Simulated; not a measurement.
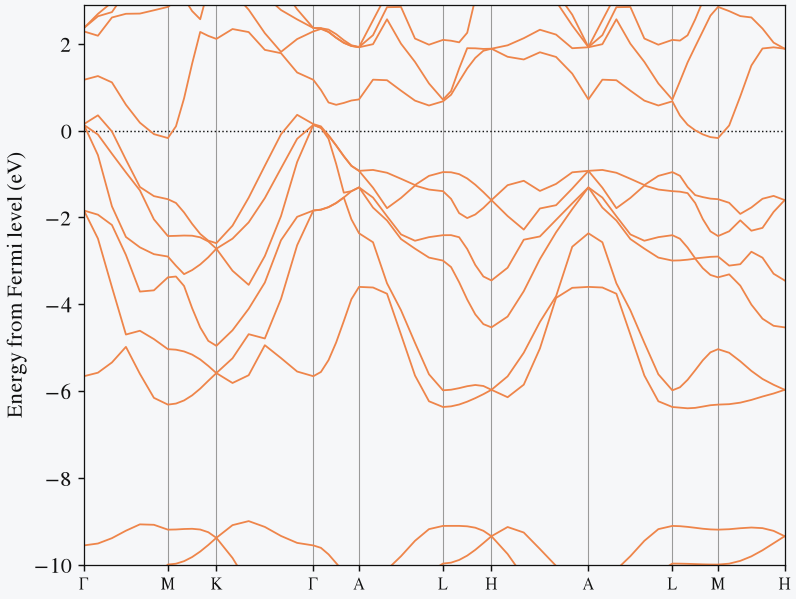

Source: calculation with the program.

Band structure. Energies are counted from the Fermi level. The path runs straight from each named point to the next. The path has few k points, so lines between them are rough.

This input was run:

```
crystal:
  lattice:
    - [4.161482, 0.0, 0.0]
    - [-2.080741, 3.603953, 0.0]
    - [0.0, 0.0, 6.617356]
  atoms:
    - { symbol: Al, position: [0.3333, 0.6667, 0.6415] }
    - { symbol: Al, position: [0.6667, 0.3333, 0.3585] }
    - { symbol: Ca, position: [0.0, 0.0, 0.0] }
    - { symbol: Ge, position: [0.3333, 0.6667, 0.25137] }
    - { symbol: Ge, position: [0.6667, 0.3333, 0.74863] }
  symmetry: { tolerance: 0.0003 }
kpoints:
  mp_grid: { grid: [9, 9, 5], shift: [0, 0, 0] }
  band_path:
    path:
      - [0.0, 0.0, 0.0]
      - [0.5, 2.7e-07, 0.0]
      - [0.33333333, 0.3333336, 0.0]
      - [0.0, 0.0, 0.0]
      - [0.0, 0.0, 0.5]
      - [0.5, 2.7e-07, 0.5]
      - [0.33333333, 0.3333336, 0.5]
      - [0.0, 0.0, 0.5]
      - [0.5, 2.7e-07, 0.5]
      - [0.5, 2.7e-07, 0.0]
      - [0.33333333, 0.3333336, 0.5]
    npoints: 6
magnetization:
  spin_polarized: false
scf:
  occupations: { method: fermi_dirac }
  lower_state_search: "off"
  max_iter: 200
hamiltonian:
  pseudopotentials: { kind: paw }
  xc: r2scan
basis:
  ecutwfc: 500
  fft_grid_basis: typed
output:
  forces: true
  stress: true
  eigenvalues: true
  bader: true
  populations: true
  elf: true
  write_potential: true
  volumetric_format: npy
  dos:
    e_range: [-12, 8]
    de: 0.05
    projected: { site_lists: { Al: [Al], Ca: [Ca], Ge: [Ge] } }
checkpoint:
  read: saved_state
```

Question: Metal, semiconductor or insulator?

Answer: A metal: bands cross the Fermi level along this path.

Question: Which levels at Γ lie nearest to the Fermi level?

Answer: At Γ the nearest levels lie 1.84 eV below and 0.13 eV above the Fermi level.

The structure was built from a prototype or by substitution, so it need not be a known phase. The cell is at 5 GPa in this functional.

Cost: the run behind this (5 atoms in its input) needed 85 s on one thread (processor not recorded). The program was a development build.
